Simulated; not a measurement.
## Geometry relaxation, with input and output: MgO (part 1 of 2)

The run: geometry relaxation of MgO (Cmcm, 4 atoms in the cell). Method and program: DFT PBE, scalar-relativistic, plane waves, PAW, no spin polarisation.

The structure was made by swapping elements on the sites of another compound; it need not be a known phase. It belongs to a series of runs on one base structure; here: ZrSi type (Cmcm, No. 63). Figures and captions count atoms from 1; the log counts them from 0 in places.

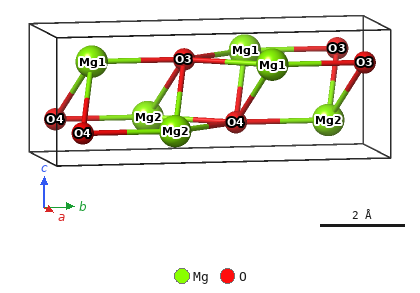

*The input geometry (ball-and-stick view of the cell 2 times as large as that of the calculation, set on its symmetry axes, seen slightly off an axis; atoms are numbered from 1 in the order of the input).*

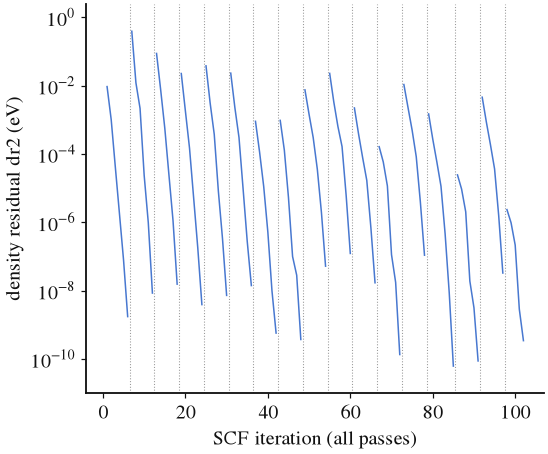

*Convergence of the self-consistent field: density residual dr2 against the SCF iteration. The dotted lines part the SCF passes of the relaxation: geometry steps, rejected trials and re-solves on a re-selected basis.*

The 17 passes take 5 to 7 iterations each, 102 in all.

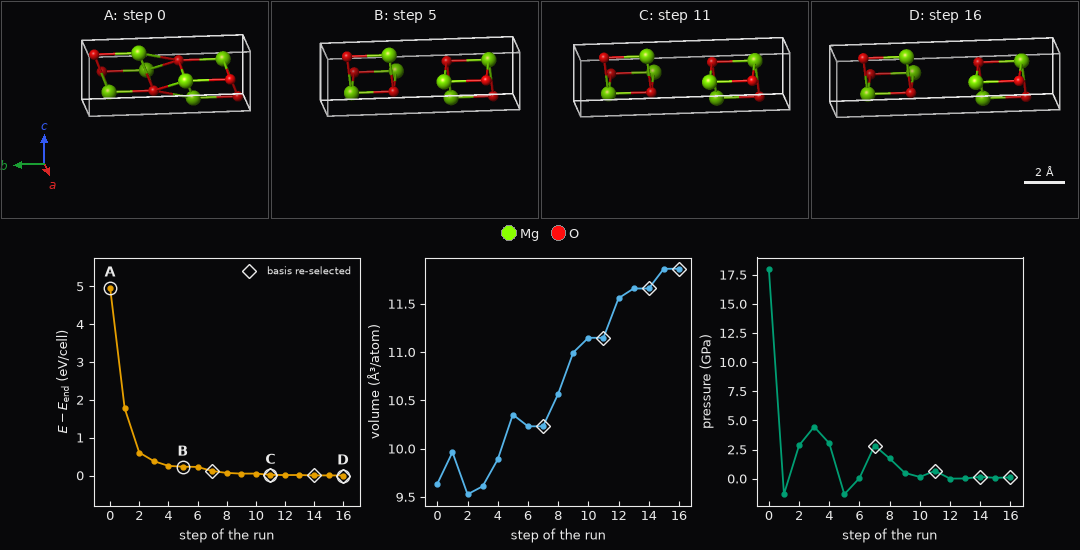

*Frames of the relaxation (ball-and-stick view of the cell 2 times as large as that of the calculation, set on its symmetry axes, seen at an oblique angle) above the curves, on which the letters mark them (the first geometry is step 0 here and step 1 in the log).*

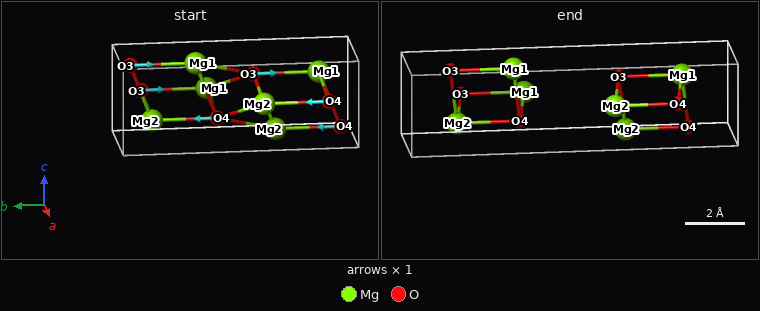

*Before (left) and after (right) the relaxation, at one scale (ball-and-stick view of the cell 2 times as large as that of the calculation, set on its symmetry axes, seen at an oblique angle). The teal arrows give the displacements (without the part carried along by the change of the cell), at true length.*

The largest moves relative to the cell, 0.83 Å, are those of O3 and O4. Largest moves by element: O 0.83 Å, Mg 0.11 Å. Cell: a 3.086 → 2.888 Å (−6.4 %), b 8.131 → 11.273 Å (+38.6 %), c 3.073 → 2.915 Å (−5.1 %). Volume +23.1 %. Among the contacts that change: Mg1–O3 2.382 → 3.748 Å, Mg1–O4 2.247 → 2.052 Å. Near contacts open: Mg1–O3 (2.38 → 3.75 Å), Mg2–O4 (2.38 → 3.75 Å). Among the angles that change: O3–Mg2–O3 151.5° → 177.3°, Mg2–O3–Mg2 151.5° → 177.3°, Mg1–O3–Mg2 75.8° → 88.7°. The space group stays Cmcm (No. 63). After 12 geometry steps the energy has fallen by 4.967 eV per cell of the calculation. Largest force component: 8.7 eV/Å at the start, 0.013 eV/Å at the end. The pressure goes from 18.02 to 0.11 GPa. The basis was re-selected 3 times at an unchanged geometry, which shifts the energy a little without any move. The energy change given includes the shifts at the re-selections in mid-walk, which come without any move. A last SCF at the same geometry on a re-selected plane-wave basis shifts the energy by −3.0 meV per cell of the calculation. (Atoms are counted from 1 in the order of the input.)

These pictures come from the run below.

**Input**
```yaml
crystal:
  lattice:
    - [1.5430066409, -4.0653551694, 0.0]
    - [1.5430066409, 4.0653551694, 0.0]
    - [0.0, 0.0, 3.0728952657]
  atoms:
    - { symbol: Mg, position: [0.3544, 0.6456, 0.75] }
    - { symbol: Mg, position: [0.6456, 0.3544, 0.25] }
    - { symbol: O, position: [0.0776, 0.9224, 0.75] }
    - { symbol: O, position: [0.9224, 0.0776, 0.25] }
basis:
  ecutwfc: 420
kpoints:
  mp_grid: { grid: [6, 6, 6] }
hamiltonian:
  xc: pbe
scf:
  occupations: { method: gaussian, width: 0.1 }
  lower_state_search: "off"
output:
  forces: true
  stress: true
  eigenvalues: true
relax:
  adjacent_minimum: "off"
  f_tol: 0.04
  max_steps: 70
  cell: { stress_tol: 0.4 }
```

Launched with:
```bash
dft run input.yaml --threads 1 --pin off --max-ram 2560MiB --backend cpu --events-out ev --progress --plain --runs-dir out
```

**The program's output**
```
Engine: dft, x86_64-unknown-linux-gnu
Pseudopotentials: kind: paw
Pseudopotential: Mg, paw, valence charge 10, recommended cutoff 420 eV (normal), Mg.paw
Pseudopotential: O, paw, valence charge 6, recommended cutoff 420 eV (normal), O.paw
Functional definition: PBE
  parameter kappa = 0.804
  parameter beta = 0.06672455060314922
  exchange = pbe_x(kappa = kappa, mu = beta*pi^2/3)
  correlation = pbe_c(beta = beta)
Crystal: 4 atoms, lattice volume = 38.552 Å³
Basis set: ecut = 420 eV, 771 PW (Γ), exchange–correlation on 60×60×48 points (8 copies of the dense FFT grid, shifted against one another)
Bands: 20, of which v1, the nominal top of the filled ones, is band 16 counted from 1 (15 counted from 0)
Symmetry: 8 space group operations
Space group: Cmcm (ITA 63), of the structure as read, at distance tolerance 3.4e-5 Å
k-points: 52 of 216
Non-local potential: Mg, projectors of the file, l = 0: 3, l = 1: 2, l = 2: 1
Non-local potential: O, projectors of the file, l = 0: 2, l = 1: 2, l = 2: 1
PAW form: soft (Blöchl's): semilocal exchange-correlation on the pseudo side does not see the compensation charge
PAW one-centre angular grid: Mg, 110 points (default); XC on 64 Gauss nodes
PAW one-centre angular grid: O, 110 points (default); XC on 64 Gauss nodes
Initial density: superposition of atomic densities (neutral atoms: chi_scale 0, normalization atom), corrected by the library's trained network
Initial wavefunctions: pseudopotential atomic-orbital guess
Functional: x = pbe(κ = 0.804, μ = 0.2195149727645171), c = pbe(β = 0.06672455060314922)
SCF iter   1: F=—  HF=-4982.470670 eV  |F-HF|=—  |Δ(HF+E_count)|=         —  Δρ=7.10e-3  dr2=9.41e-3  ethr=1.77e-3  ⟨swp⟩=5.2  Hψ=4702  notcnv=0
preconditioner: auto → none  [insulator: Δε(μ)=0.338 eV  Ē_g=13.222 eV  σ=0.100 eV  W_gap=0.98  n_scr=12 (ndim 8)  ℏωp=23.9 eV  f_vac=0.000  D(μ)=0.01/eV (n_scr^D=0)  ε∞_Penn≈4.3]
SCF iter   2: F=—  HF=-4982.469033 eV  |F-HF|=—  |Δ(HF+E_count)|=   1.64e-3  Δρ=2.74e-3  dr2=1.02e-3  ethr=2.94e-5  ⟨swp⟩=1.6  Hψ=1579  notcnv=0
SCF iter   3: F=—  HF=-4982.469124 eV  |F-HF|=—  |Δ(HF+E_count)|=   9.10e-5  Δρ=4.61e-4  dr2=4.19e-5  ethr=3.17e-6  ⟨swp⟩=2.1  Hψ=1346  notcnv=0
SCF iter   4: F=—  HF=-4982.469177 eV  |F-HF|=—  |Δ(HF+E_count)|=   5.28e-5  Δρ=7.45e-5  dr2=1.82e-6  ethr=1.31e-7  ⟨swp⟩=2.0  Hψ=1357  notcnv=0
iter 5 did not close the SCF: its close was put off for the readings that it lacked (scf_convergence_deferred on its scf_iter line)
SCF iter   5: F=-4982.469177 eV  HF=-4982.469177 eV  |F-HF|=3.01e-8  |Δ(HF+E_count)|=   7.32e-7  Δρ=1.89e-5  dr2=7.81e-8  ethr=5.69e-9  ⟨swp⟩=2.0  Hψ=1416  notcnv=0
SCF iter   6: F=-4982.469177 eV  HF=-4982.469177 eV  |F-HF|=9.67e-10  |Δ(HF+E_count)|=   5.36e-8  Δρ=3.45e-6  dr2=1.74e-9  ethr=2.44e-10  ⟨swp⟩=2.8  Hψ=3708  notcnv=0
SCF 1 converged in 6 iterations: F = -4982.469177 eV  dr2 = 1.74e-9
  greatest PAW one-centre occupation: 1.000 electrons in one spin orbital (limit 2), on the Mg atom at site 1 (counted from 0), in its partial waves of l = 0
relax step   1: F+E_penalty+E_count = -4982.46917735 eV  Δ(F+E_penalty+E_count) = +0.000e0 eV  max|allowed force component| = 8.674e0 eV/Å  Δτ_max = 0.0000 Å  P = +18.019 GPa  Ω = 38.552 Å³  (6 SCF iters, dr2 threshold 1.00e-7 eV, accepted)
Crystal: 4 atoms, lattice volume = 39.858 Å³
Basis set: ecut = 420 eV, 775 PW (Γ), exchange–correlation on 60×60×48 points (8 copies of the dense FFT grid, shifted against one another)
Initial density: handed on by an earlier stage of this run
Initial wavefunctions: those handed on with the density
iter 1 solved again at ethr=1.23e-3 eV; its pass at ethr=3.10e-3 eV (dr2=3.92e-1 eV) is discarded
SCF iter   1: F=—  HF=-4985.756529 eV  |F-HF|=—  |Δ(HF+E_count)|=         —  Δρ=3.31e-2  dr2=3.92e-1  ethr=1.23e-3  ⟨swp⟩=1.0  Hψ=5694  notcnv=0
preconditioner: auto → none  [insulator: Δε(μ)=2.418 eV  Ē_g=13.937 eV  σ=0.100 eV  W_gap=1.00  n_scr=12 (ndim 8)  ℏωp=23.5 eV  f_vac=0.000  D(μ)=0.00/eV (n_scr^D=0)  ε∞_Penn≈3.8]
SCF iter   2: F=—  HF=-4985.654624 eV  |F-HF|=—  |Δ(HF+E_count)|=   1.02e-1  Δρ=1.09e-2  dr2=1.21e-2  ethr=1.22e-3  ⟨swp⟩=2.0  Hψ=1550  notcnv=0
SCF iter   3: F=—  HF=-4985.660088 eV  |F-HF|=—  |Δ(HF+E_count)|=   5.46e-3  Δρ=4.75e-3  dr2=2.17e-3  ethr=3.77e-5  ⟨swp⟩=1.9  Hψ=1451  notcnv=0
SCF iter   4: F=—  HF=-4985.661893 eV  |F-HF|=—  |Δ(HF+E_count)|=   1.80e-3  Δρ=3.33e-4  dr2=2.37e-5  ethr=6.78e-6  ⟨swp⟩=2.7  Hψ=1902  notcnv=0
SCF iter   5: F=—  HF=-4985.661961 eV  |F-HF|=—  |Δ(HF+E_count)|=   6.84e-5  Δρ=7.06e-5  dr2=9.76e-7  ethr=7.41e-8  ⟨swp⟩=2.0  Hψ=1390  notcnv=0
SCF iter   6: F=-4985.661962 eV  HF=-4985.661962 eV  |F-HF|=7.76e-10  |Δ(HF+E_count)|=   3.71e-7  Δρ=6.63e-6  dr2=8.50e-9  ethr=1.25e-9  ⟨swp⟩=5.5  Hψ=4572  notcnv=0
SCF 2 converged in 6 iterations: F = -4985.661962 eV  dr2 = 8.50e-9
[... from here on the iterations of each SCF are left out, up to the last one ...]
relax step   2: F+E_penalty+E_count = -4985.66196173 eV  Δ(F+E_penalty+E_count) = -3.193e0 eV  max|allowed force component| = 3.954e0 eV/Å  Δτ_max = 0.1950 Å  P = -1.331 GPa  Ω = 39.858 Å³  energy of the carried Pulay correction = -4.863e-3 eV  (6 SCF iters, dr2 threshold 4.00e-7 eV, accepted)
Crystal: 4 atoms, lattice volume = 38.113 Å³
Basis set: ecut = 420 eV, 745 PW (Γ), exchange–correlation on 60×60×48 points (8 copies of the dense FFT grid, shifted against one another)
preconditioner: auto → none  [insulator: Δε(μ)=3.278 eV  Ē_g=14.870 eV  σ=0.100 eV  W_gap=1.00  n_scr=12 (ndim 8)  ℏωp=24.1 eV  f_vac=0.000  D(μ)=0.00/eV (n_scr^D=0)  ε∞_Penn≈3.6]
SCF 3 converged in 6 iterations: F = -4986.831430 eV  dr2 = 1.55e-8
relax step   3: F+E_penalty+E_count = -4986.83142996 eV  Δ(F+E_penalty+E_count) = -1.169e0 eV  max|allowed force component| = 8.409e-1 eV/Å  Δτ_max = 0.1777 Å  P = +2.858 GPa  Ω = 38.113 Å³  energy of the carried Pulay correction = +1.670e-3 eV  (6 SCF iters, dr2 threshold 4.00e-7 eV, accepted)
Crystal: 4 atoms, lattice volume = 38.446 Å³
Basis set: ecut = 420 eV, 757 PW (Γ), exchange–correlation on 60×60×48 points (8 copies of the dense FFT grid, shifted against one another)
preconditioner: auto → none  [insulator: Δε(μ)=3.419 eV  Ē_g=15.044 eV  σ=0.100 eV  W_gap=1.00  n_scr=12 (ndim 8)  ℏωp=24.0 eV  f_vac=0.000  D(μ)=0.00/eV (n_scr^D=0)  ε∞_Penn≈3.5]
SCF 4 converged in 6 iterations: F = -4987.058335 eV  dr2 = 3.91e-9
relax step   4: F+E_penalty+E_count = -4987.05833458 eV  Δ(F+E_penalty+E_count) = -2.269e-1 eV  max|allowed force component| = 4.047e-1 eV/Å  Δτ_max = 0.0741 Å  P = +4.458 GPa  Ω = 38.446 Å³  energy of the carried Pulay correction = +4.026e-4 eV  (6 SCF iters, dr2 threshold 4.00e-7 eV, accepted)
Crystal: 4 atoms, lattice volume = 39.561 Å³
Basis set: ecut = 420 eV, 759 PW (Γ), exchange–correlation on 60×60×48 points (8 copies of the dense FFT grid, shifted against one another)
preconditioner: auto → none  [insulator: Δε(μ)=3.393 eV  Ē_g=14.956 eV  σ=0.100 eV  W_gap=1.00  n_scr=12 (ndim 8)  ℏωp=23.6 eV  f_vac=0.000  D(μ)=0.00/eV (n_scr^D=0)  ε∞_Penn≈3.5]
SCF 5 converged in 6 iterations: F = -4987.184558 eV  dr2 = 7.27e-9
relax step   5: F+E_penalty+E_count = -4987.18455839 eV  Δ(F+E_penalty+E_count) = -1.262e-1 eV  max|allowed force component| = 1.095e-1 eV/Å  Δτ_max = 0.0445 Å  P = +3.045 GPa  Ω = 39.561 Å³  energy of the carried Pulay correction = -3.772e-3 eV  (6 SCF iters, dr2 threshold 4.00e-7 eV, accepted)
Crystal: 4 atoms, lattice volume = 41.416 Å³
Basis set: ecut = 420 eV, 801 PW (Γ), exchange–correlation on 60×60×48 points (8 copies of the dense FFT grid, shifted against one another)
preconditioner: auto → none  [insulator: Δε(μ)=3.260 eV  Ē_g=14.705 eV  σ=0.100 eV  W_gap=1.00  n_scr=14 (ndim 8)  ℏωp=23.1 eV  f_vac=0.009  D(μ)=0.00/eV (n_scr^D=0)  ε∞_Penn≈3.5]
SCF 6 converged in 6 iterations: F = -4987.206697 eV  dr2 = 1.41e-8
relax step   6: F+E_penalty+E_count = -4987.20669724 eV  Δ(F+E_penalty+E_count) = -2.214e-2 eV  max|allowed force component| = 2.812e-2 eV/Å  Δτ_max = 0.0366 Å  P = -1.339 GPa  Ω = 41.416 Å³  energy of the carried Pulay correction = -1.046e-2 eV  (6 SCF iters, dr2 threshold 4.00e-7 eV, accepted)
Crystal: 4 atoms, lattice volume = 40.929 Å³
Basis set: ecut = 420 eV, 793 PW (Γ), exchange–correlation on 60×60×48 points (8 copies of the dense FFT grid, shifted against one another)
preconditioner: auto → none  [insulator: Δε(μ)=3.176 eV  Ē_g=14.724 eV  σ=0.100 eV  W_gap=1.00  n_scr=14 (ndim 8)  ℏωp=23.2 eV  f_vac=0.000  D(μ)=0.00/eV (n_scr^D=0)  ε∞_Penn≈3.5]
SCF 7 converged in 6 iterations: F = -4987.211296 eV  dr2 = 5.73e-10
relax step   7: F+E_penalty+E_count = -4987.21129585 eV  Δ(F+E_penalty+E_count) = -4.599e-3 eV  max|allowed force component| = 1.365e-2 eV/Å  Δτ_max = 0.0078 Å  P = +0.050 GPa  Ω = 40.929 Å³  energy of the carried Pulay correction = -8.734e-3 eV  (6 SCF iters, dr2 threshold 4.00e-7 eV, accepted)
Basis set: ecut = 420 eV, 793 PW (Γ), exchange–correlation on 72×72×40 points (8 copies of the dense FFT grid, shifted against one another)
Initial wavefunctions: pseudopotential atomic-orbital guess (no wavefunctions were taken with the density)
preconditioner: auto → none  [insulator: Δε(μ)=3.220 eV  Ē_g=14.733 eV  σ=0.100 eV  W_gap=1.00  n_scr=14 (ndim 8)  ℏωp=23.2 eV  f_vac=0.000  D(μ)=0.00/eV (n_scr^D=0)  ε∞_Penn≈3.5]
SCF 8 converged in 6 iterations: F = -4987.319650 eV  dr2 = 3.72e-10
relax step   8: F+E_penalty+E_count = -4987.31965030 eV  Δ(F+E_penalty+E_count) = -1.084e-1 eV  max|allowed force component| = 2.703e-2 eV/Å  Δτ_max = 0.0000 Å  P = +2.845 GPa  Ω = 40.929 Å³  stress off target by 7.37e0 GPa  SCF on the basis re-selected at this cell (its energy is not comparable with the rows above)  (6 SCF iters)
basis re-selected at this cell: Δ(F+E_penalty+E_count) = -1.084e-1 eV, ΔP = +2.795 GPa vs the last step (what re-selecting the basis moved, of the pressure what is left beyond the Pulay correction that the steps carried, after the strain that the cell walked since its last selection, with what the two solves' SCF thresholds leave and, on support functions, any second-order correction that the steps lacked; it is no measure of the basis error at this ecutwfc). The dense FFT grid was sized anew with the basis: this SCF ran on 36×36×20 points, the steps before it on 30×30×24, so part of this shift can come from that change (see relax.cell in the input reference). This SCF's stress stands 7.37e0 GPa from its target on what of the cell is left free (relax.cell.stress_tol is 4.00e-1 GPa) and its largest allowed force component is 2.70e-2 eV/Å (relax.f_tol is 4.00e-2 eV/Å): not within both, so this SCF does not close the relaxation
Crystal: 4 atoms, lattice volume = 42.271 Å³
Basis set: ecut = 420 eV, 817 PW (Γ), exchange–correlation on 72×72×40 points (8 copies of the dense FFT grid, shifted against one another)
preconditioner: auto → none  [insulator: Δε(μ)=3.236 eV  Ē_g=14.637 eV  σ=0.100 eV  W_gap=1.00  n_scr=14 (ndim 8)  ℏωp=22.8 eV  f_vac=0.026  D(μ)=0.00/eV (n_scr^D=0)  ε∞_Penn≈3.4]
SCF 9 converged in 6 iterations: F = -4987.370070 eV  dr2 = 5.20e-8
relax step   9: F+E_penalty+E_count = -4987.37006955 eV  Δ(F+E_penalty+E_count) = -5.042e-2 eV  max|allowed force component| = 7.268e-2 eV/Å  Δτ_max = 0.0231 Å  P = +1.737 GPa  Ω = 42.271 Å³  energy of the carried Pulay correction = -5.464e-3 eV  (6 SCF iters, dr2 threshold 4.00e-7 eV, accepted)
Crystal: 4 atoms, lattice volume = 43.986 Å³
Basis set: ecut = 420 eV, 857 PW (Γ), exchange–correlation on 72×72×40 points (8 copies of the dense FFT grid, shifted against one another)
preconditioner: auto → none  [insulator: Δε(μ)=3.263 eV  Ē_g=14.510 eV  σ=0.100 eV  W_gap=1.00  n_scr=14 (ndim 8)  ℏωp=22.4 eV  f_vac=0.070  D(μ)=0.00/eV (n_scr^D=0)  ε∞_Penn≈3.4]
SCF 10 converged in 6 iterations: F = -4987.389339 eV  dr2 = 1.23e-7
relax step  10: F+E_penalty+E_count = -4987.38933872 eV  Δ(F+E_penalty+E_count) = -1.927e-2 eV  max|allowed force component| = 1.032e-2 eV/Å  Δτ_max = 0.0341 Å  P = +0.502 GPa  Ω = 43.986 Å³  energy of the carried Pulay correction = -1.463e-2 eV  (6 SCF iters, dr2 threshold 4.00e-7 eV, accepted)
Crystal: 4 atoms, lattice volume = 44.596 Å³
Basis set: ecut = 420 eV, 865 PW (Γ), exchange–correlation on 72×72×40 points (8 copies of the dense FFT grid, shifted against one another)
preconditioner: auto → none  [insulator: Δε(μ)=3.162 eV  Ē_g=14.417 eV  σ=0.100 eV  W_gap=1.00  n_scr=14 (ndim 8)  ℏωp=22.2 eV  f_vac=0.075  D(μ)=0.00/eV (n_scr^D=0)  ε∞_Penn≈3.4]
SCF 11 converged in 6 iterations: F = -4987.387863 eV  dr2 = 1.70e-8
relax step  11: F+E_penalty+E_count = -4987.38786270 eV  Δ(F+E_penalty+E_count) = +1.476e-3 eV  max|allowed force component| = 1.954e-2 eV/Å  Δτ_max = 0.0109 Å  P = +0.149 GPa  Ω = 44.596 Å³  energy of the carried Pulay correction = -1.861e-2 eV  (6 SCF iters, dr2 threshold 4.00e-7 eV, accepted)
Basis set: ecut = 420 eV, 865 PW (Γ), exchange–correlation on 80×80×40 points (8 copies of the dense FFT grid, shifted against one another)
preconditioner: auto → none  [insulator: Δε(μ)=3.122 eV  Ē_g=14.394 eV  σ=0.100 eV  W_gap=1.00  n_scr=14 (ndim 8)  ℏωp=22.2 eV  f_vac=0.065  D(μ)=0.00/eV (n_scr^D=0)  ε∞_Penn≈3.4]
SCF 12 converged in 6 iterations: F = -4987.422386 eV  dr2 = 1.35e-10
```

Run time: the PBE cell relaxation behind this (4 atoms in its input) took 67 s of wall time on one thread of Intel Xeon Platinum 8259CL (Skylake/Cascade Lake), with a peak memory of 0.42 GiB. The host was shared with other jobs. The program was a development build.
